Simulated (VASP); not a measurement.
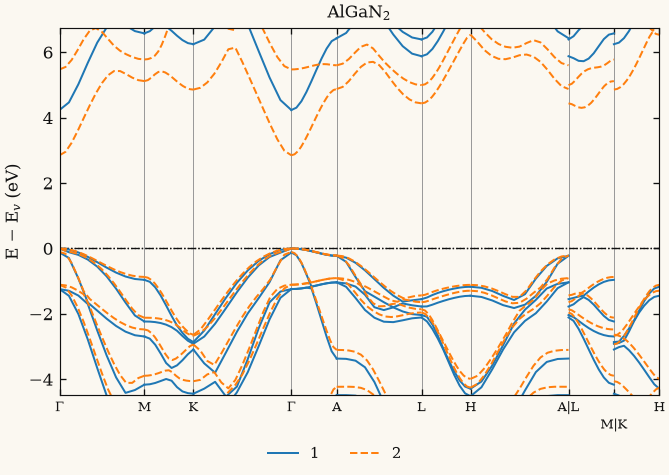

Band structures of AlGaN2, space group P3m1 (No. 156), 4 atoms in the cell (a = 3.145 Å, c = 5.094 Å (hexagonal axes)), by two methods on the same cell. Each is counted from its own valence-band top.

### Which curve is which? The methods: HSE06, PBEsol.

1 is HSE06; 2 is PBEsol. HSE06 gives a gap of 4.23 eV along the path and PBEsol gives a gap of 2.85 eV along the path.

Settings. HSE06: VASP PAW PBE potentials, release 64 (Ga_d, Al, N), no spin polarisation, no spin-orbit coupling, 7×7×4 k mesh, 520 eV cutoff, Gaussian smearing of 0.02 eV (VASP 6.6.1). PBEsol: VASP PAW PBE potentials, release 64 (Ga_d, Al, N), no spin polarisation, no spin-orbit coupling, 9×9×5 k mesh, 520 eV cutoff, Gaussian smearing of 0.02 eV (VASP 6.6.1).

The PAW data sets were made with another functional. LDA, GGA and most meta-GGA functionals understate gaps. The cell was built from a prototype, and whether it is the stable form of this composition wasn't checked.

Wall-clock times with 4 atoms in the input: PBEsol band structure, 37 s; HSE06 band structure, 93 min. They ran on one MPI rank of Intel Xeon 6975P-C (Granite Rapids). Launch command: `mpirun -np 1 vasp_std > vasp.out`. This isn't a like-for-like benchmark. The hosts were shared with other jobs.
